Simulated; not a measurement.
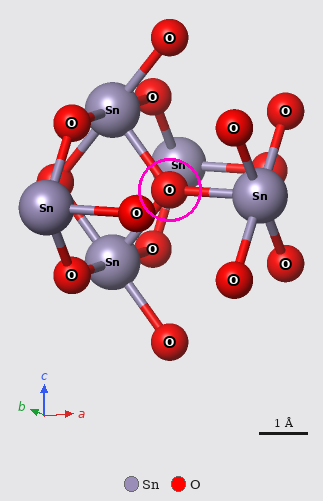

Perfect SnO2. Style: ball-and-stick. Shown: the atoms within 3.8 Å of one point, slightly off an axis.

Level of theory: DFT, PBEsol, PAW, plane waves. (plane-wave cutoff 420 eV; k-point mesh 1 × 1 × 1; mesh shifted by (0.25, 0.25, 0.25); collinear spin) Fermi-Dirac smearing of 0.01 eV. A uniform background neutralises the charged cell. The axes drawn are those of the host's conventional cell.

An oxygen atom is replaced by tin at the ringed place, in charge state +1. The supercell has 72 sites, and the atoms are relaxed at the host's cell.

How do the neighbours respond?

In the host the O atom has 3 Sn at 2.07 Å; the Sn atom ends with 3 O at 2.10 to 2.19 Å. Of the host's atoms, a tin atom moves furthest from its site, by 1.12 Å. The Sn atom itself moves about 1.23 Å from where it was put, the exact value depending on how a shift of the host is counted. The cell ends without a net magnetic moment.

The relaxed defect, seen from the same direction:

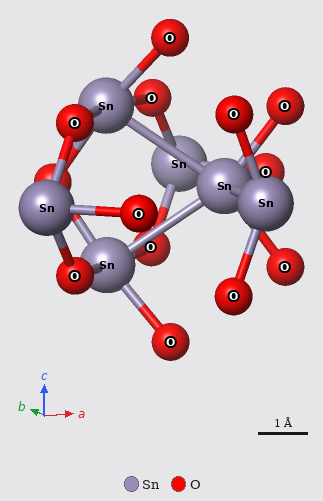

Limits of the set-up: the cell is charged, on a uniform background, and energies carry no finite-size correction.

Time and hardware: the PBEsol relaxation behind this (72 atoms in its input) needed 20 s of wall time on one NVIDIA GB200 GPU, with 8 threads of Arm Neoverse V2. Command: `dft run in.yaml --threads 8 --pin off --max-ram 118750MiB --runs-dir r --events-out ev --progress --plain --backend cuda --devices 0, --max-vram 170GiB`. The machine was shared, and the program was a development build.
